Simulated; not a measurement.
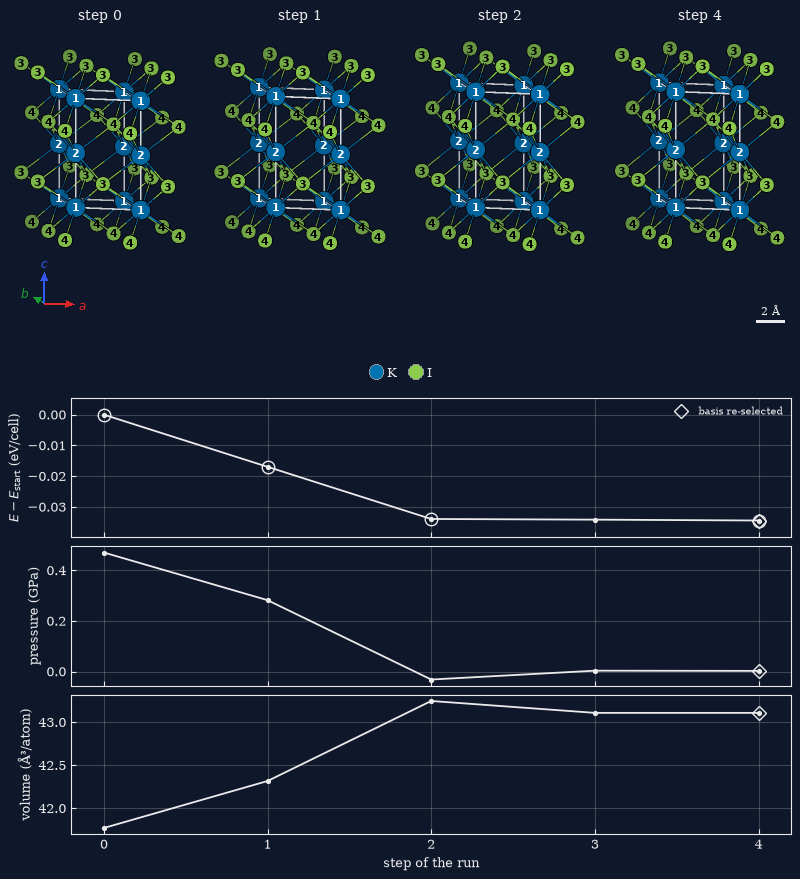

Frames of a relaxation of a crystal of KI (built on the NiAs type), marked on the history of the run. Style: ball-and-stick. Shown: the cell of the calculation, slightly off an axis.

Level of theory: DFT, PBEsol, plane waves, PAW.

The input:
```yaml
crystal:
  lattice:
    - [4.90991328, 0.0, 0.0]
    - [-2.45495664, 4.2521096309, 0.0]
    - [0.0, 0.0, 8.0031586464]
  atoms:
    - { symbol: K, position: [0.0, 0.0, 0.0] }
    - { symbol: K, position: [0.0, 0.0, 0.5] }
    - { symbol: I, position: [0.3333333333, 0.6666666667, 0.25] }
    - { symbol: I, position: [0.6666666667, 0.3333333333, 0.75] }
kpoints:
  mp_grid: { grid: [6, 6, 4] }
hamiltonian:
  xc: pbesol
scf:
  occupations: { method: fermi_dirac, width: 0.03 }
relax:
  f_tol: 0.01
  cell: {}
  max_steps: 120
```

Run as
```bash
dft run input.yaml --threads 2 --pin off --max-ram 20275MiB --backend cpu --events-out ev --progress --plain --runs-dir out
```

**Describe the path.**

No atom moves by more than 0.005 Å relative to the cell. Cell: a = b 4.910 → 4.841 Å (−1.4 %), c 8.003 → 8.495 Å (+6.1 %). Volume +3.2 %. Near-neighbour distances that change, for instance: K1–I3 3.470 → 3.510 Å. Bond angles that change, for instance: K1–I3–K2 70.4° → 74.5°, I3–K1–I4 89.9° → 92.8°, K1–I3–K1 90.1° → 87.2°. The space group stays P6_3/mmc (No. 194). The energy falls by 34.4 meV per cell of the calculation in 3 accepted moves (4 points after the start). All forces vanish by symmetry, so only the cell relaxes. The pressure goes from 0.47 to 0.00 GPa. At 1 point the geometry stayed and the basis and grid were re-selected for the new cell (energy shift of 0.3 meV per cell of the calculation at most each time). Energy changes below include the shifts from bases selected anew. From step 0 to 1: volume +1.3 %, energy −17.0 meV per cell of the calculation. From step 1 to 2: volume +2.2 %, energy −17.0 meV per cell of the calculation. From step 2 to 4: volume −0.3 %, energy −0.5 meV per cell of the calculation.

A run of the PBEsol relaxation behind this (4 atoms in its input) took 25 s of wall time on 2 threads of Arm Neoverse N1, with a peak memory of 0.53 GiB. The host was shared with other jobs. The program was a development build.
